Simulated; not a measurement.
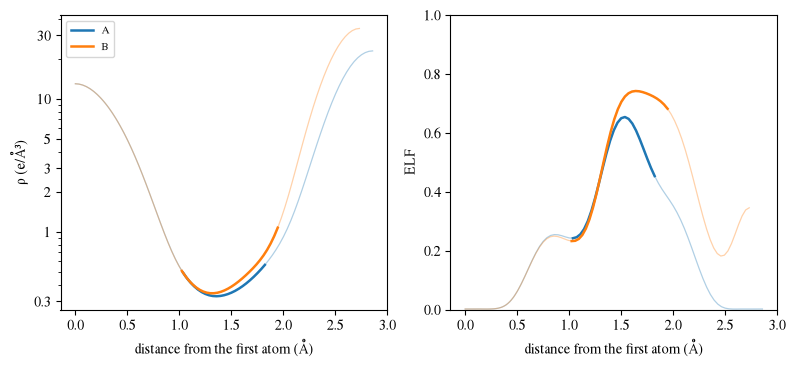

In4Sb3As. Valence electron density and ELF along straight lines between neighbouring atoms. Thin, pale parts lie inside the atomic spheres.

Space group P-43m; a structure generated by program, which may or may not match a known phase; computed pressure about −3 GPa in this cell.

All numbers below come from DFT LDA, scalar-relativistic, plane waves, PAW.

The density is the valence pseudo-density of a PAW calculation; it isn't the true density close to the nuclei.

Q: Which curve belongs to which contact (In–As and In–Sb)? The first atom named is at distance zero.

A: Curve A: In–Sb (2.86 Å): the density is about 0.33 e/Å³ at the midpoint; the ELF peaks at about 0.65 between the atoms. Curve B: In–As (2.73 Å): ρ is about 0.35 e/Å³ halfway; the ELF peaks at about 0.75 between the atoms.

Cost: the LDA single point behind this (8 atoms in its input) took 55 s (wall time) on 4 threads of Intel Xeon 6975P-C (Granite Rapids), with a peak memory of 1.5 GiB. The host was shared with other jobs. The program was a development build.
